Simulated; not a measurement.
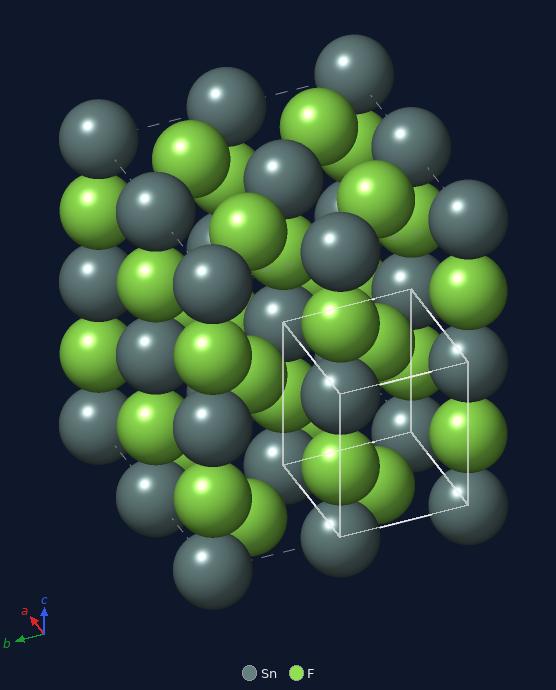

The figure gives a space-filling picture of the atoms, viewed from a general direction. 2×2×2 cells are drawn; the solid outline is the conventional unit cell.

SnF2, space group P4/mmm (No. 123), a = 3.64 Å, b = 3.64 Å, c = 4.51 Å, α = 90.00°, β = 90.00°, γ = 90.00°.

Computational set-up: unnamed code, DFT r2SCAN, scalar-relativistic, plane waves, PAW, plane-wave cutoff 500 eV, a 10×10×8 sampling of the Brillouin zone, Gaussian smearing of 0.02 eV, no spin polarisation.

Is the electronic structure metallic or gapped?

Answer. A semiconductor at this level, with a gap of 0.80 eV, direct.

Its origin is a structure type filled with these elements by a generator (whether the compound takes this form wasn't checked). Earlier steps of the study may have refined or changed the cell and positions. The program was used for an electronic-structure calculation on it.

The run behind this (3 atoms in its input, 2 SCF iterations) needed 20 s (wall time) on one thread of Arm Neoverse V1, with a peak memory of 0.45 GiB. The host was shared, and the program was a development build.
